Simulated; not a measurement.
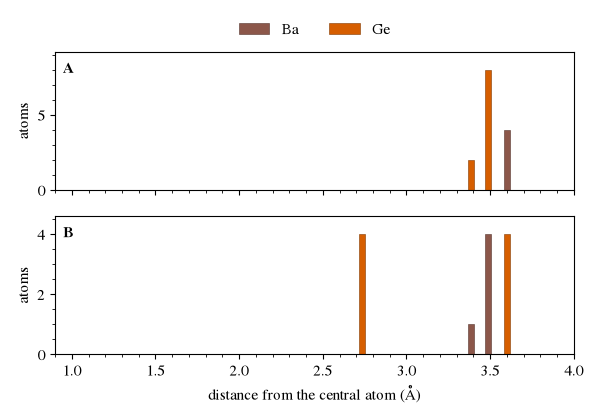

Neighbour shells computed from the structure of BaGe₂: each bar gives the number of atoms of one element at one distance (within 0.03 Å) from a central atom. It is based on the input geometry of an electronic-structure calculation (not necessarily at equilibrium); the starting structure was generated, so it need not be a known form of this composition.

```
a = 3.601 Å, b = 3.601 Å, c = 11.530 Å, α = 90.00°, β = 90.00°, γ = 90.00°
Ba1  0.0000  0.0000  0.0000
Ge2  0.0000  0.0000  0.2935
Ge3  0.5000  0.5000  0.2065
Ba4  0.5000  0.5000  0.5000
Ge5  0.5000  0.5000  0.7935
Ge6  0.0000  0.0000  0.7065
```

Q: Which atom of the list is the centre of each panel?

A: panel A: Ba1 (or an equivalent site: Ba4); panel B: Ge2 (or an equivalent site: Ge3, Ge5, Ge6).

Q: Read off the nearest shells (six at most) of each panel.

A: Panel A: 2 Ge at 3.38 Å, 8 Ge at 3.49 Å, 4 Ba at 3.60 Å
Panel B: 4 Ge at 2.74 Å, 1 Ba at 3.38 Å, 4 Ba at 3.49 Å, 4 Ge at 3.60 Å

Cost: the PBEsol single point behind this (3 atoms in its input) took 37 s of wall time on 4 threads (processor not recorded). Launch command: `dft run input.yaml --threads 4 --pin off --max-ram 4096MiB --backend cpu --events-out ev --progress --plain --runs-dir out`. The program was a development build.
